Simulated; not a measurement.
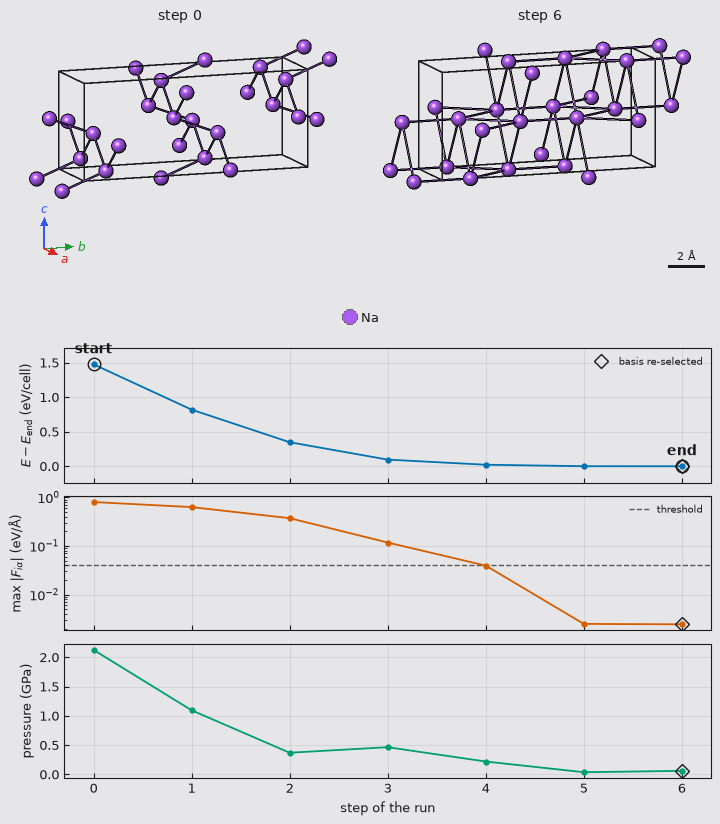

First and last geometry of a relaxation of solid Na (built on the black phosphorus_64 type) (coarse preliminary run), with the history of the run. The picture is a ball-and-stick view of the conventional cell (2 times the calculation's cell), seen slightly off an axis. Lengths and directions refer to the drawn axes.

Case: black phosphorus type (Cmce, No. 64).

Theory: DFT PBE, scalar-relativistic, plane waves, PAW. Set-up: plane-wave cutoff 420 eV; k-point mesh 4 × 4 × 4; occupations gaussian; smearing width 0.1 eV; no spin polarisation; cell and atoms relaxed; force threshold 0.04 eV/Å; at most 70 steps.

Question: What do the curves and the structures tell?

Answer: It converged. The energy falls by 1.476 eV per cell of the calculation in 5 accepted moves (6 points after the start). The largest force component goes from 0.8 to 0.0024 eV/Å. Pressure: 2.13 GPa at the start and 0.06 GPa at the end. At 1 point the geometry stayed and the basis and grid were re-selected for the new cell (energy shift of 0.7 meV per cell of the calculation at most each time). The largest moves relative to the cell, 0.71 Å, are those of Na atoms. Cell: a 4.191 → 3.898 Å (−7.0 %), b 13.295 → 12.653 Å (−4.8 %), c 5.546 → 6.126 Å (+10.5 %). Volume −2.2 %. Some distances before and after: Na–Na 4.661 → 3.549 Å, Na–Na 2.746 → 3.633 Å, Na–Na 4.314 → 3.629 Å, Na–Na 2.791 → 3.361 Å. New near contacts form: Na–Na (4.66 → 3.55 Å). Among the angles between lasting bonds that change: Na–Na–Na 99.5° → 64.9°, Na–Na–Na 103.4° → 90.0°. The space group (tolerance 0.01 Å) goes from Cmce (No. 64) to Fmmm (No. 69).

```csv
step,"E − E(0), meV/atom","largest force component, eV/Å","pressure, GPa","volume, Å³/atom",note
0,0.00,0.7996,2.13,38.629,
1,-164.04,0.6291,1.10,38.340,
2,-281.99,0.3724,0.37,38.291,
3,-344.99,0.1177,0.47,36.156,
4,-363.51,0.0394,0.22,37.019,
5,-368.86,0.0025,0.04,37.775,
6,-369.03,0.0024,0.06,37.775,"same geometry, new basis"
```

Timing: the PBE cell relaxation behind this (4 atoms in its input) needed 18 s on one thread (processor not recorded). The program was a development build.
